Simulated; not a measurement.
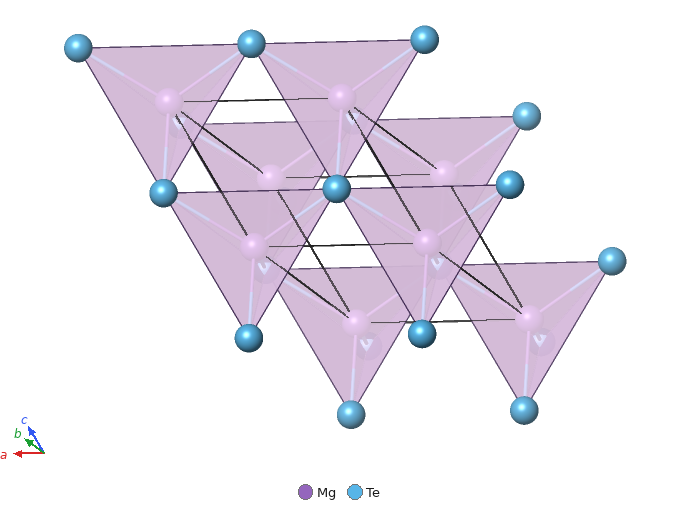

Shown here is a polyhedral view of the crystal, taken from a general direction. The wireframe shows the simulation cell. Some neighbours outside the box are added.

Input file:
```yaml
crystal:
  lattice:
    - [-0.0242483366, 3.233111546, 3.233111546]
    - [3.233111546, -0.0242483366, 3.233111546]
    - [3.2088632094, 3.2088632094, 0.0]
  atoms:
    - { symbol: Mg, position: [-0.0013894923, -0.0013894923, 0.0013894923] }
    - { symbol: Te, position: [0.2513894923, 0.2513894923, 0.2486105077] }
kpoints:
  mp_grid: { grid: [4, 4, 4] }
hamiltonian:
  xc: pbe
scf:
  occupations: { method: fixed }
gw:
  n_empty_bands: 281
  ecut_chi: 150
  qp_bands: [v2, c2]
  qp_kpoints: band_edges
  screening: { model: contour_deformation }
```

Level of theory and settings: G0W0 on PBE, plane waves, PAW, a kinetic-energy cutoff of 420 eV, k-points on a 4×4×4 grid, no spin polarisation.

How large a gap does the method give, if there is one?

Answer. A semiconductor with a GW gap of 3.56 eV on the k-mesh; by the Kohn–Sham levels that the GW step starts from, with a gap of 2.36 eV, direct.

Provenance: a structure type filled with these elements by a generator (whether the compound takes this form wasn't checked). Earlier steps of the study may have refined or changed the cell and positions. A calculation with the program used it as input.

The run behind this (2 atoms in its input) needed 2.6 min of wall time on 2 threads (processor not recorded). The program was a development build.
